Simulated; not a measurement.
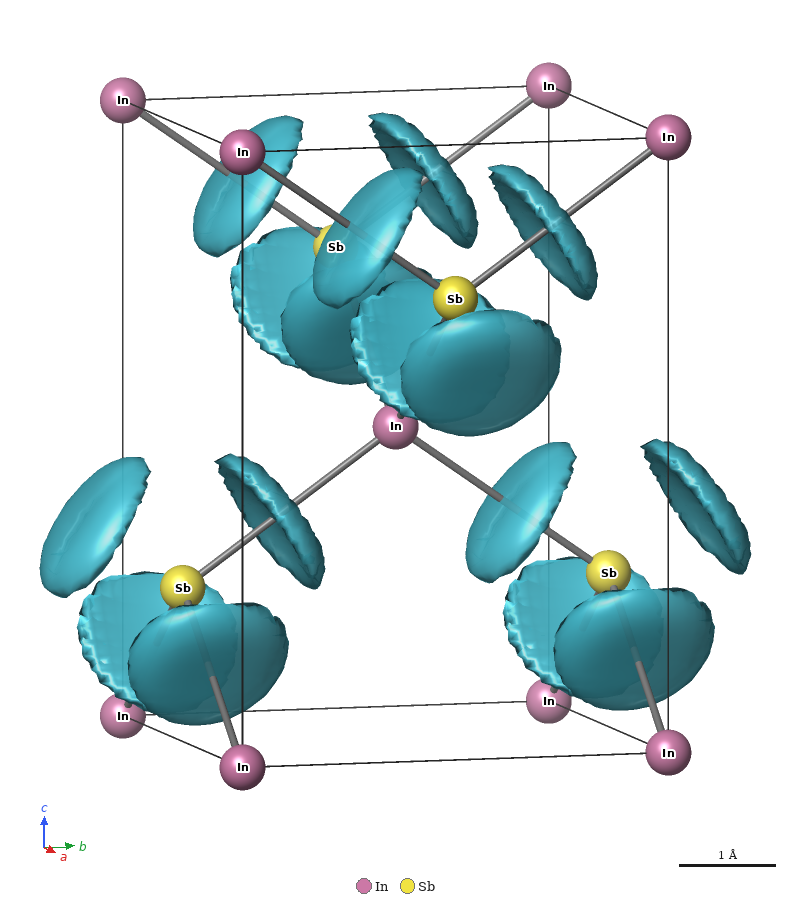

Figure. InSb. Isosurface of the electron localisation function at 0.6 (cyan), seen slightly off an axis. Only the valence region is drawn (cores and ρ < 0.01 e/Å³ removed). Sticks mark near contacts.

Space group Imm2; a generated structure, not necessarily the stable one.

These are results of an electronic-structure code, DFT PBE, scalar-relativistic, plane waves, PAW, not measurements.

Core electrons are frozen (PAW), and the valence fields are smoothed inside the atomic spheres.

**What do the ELF domains correspond to?**

At this value the surface marks out eight regions between bonded In–Sb atoms (shared pairs), counted in one cell of 4 atoms. Any copies at cell faces, edges or corners count once. Along the contacts the grid gives the following. In–Sb (2.81 Å): the ELF peaks at about 0.65 between the atoms.

The PBE single point behind this (4 atoms in its input) needed 2.9 s of wall time on 4 threads of Intel Xeon 6975P-C (Granite Rapids), with a peak memory of 0.54 GiB. The host was shared, so the time is rough. The program was a development build.
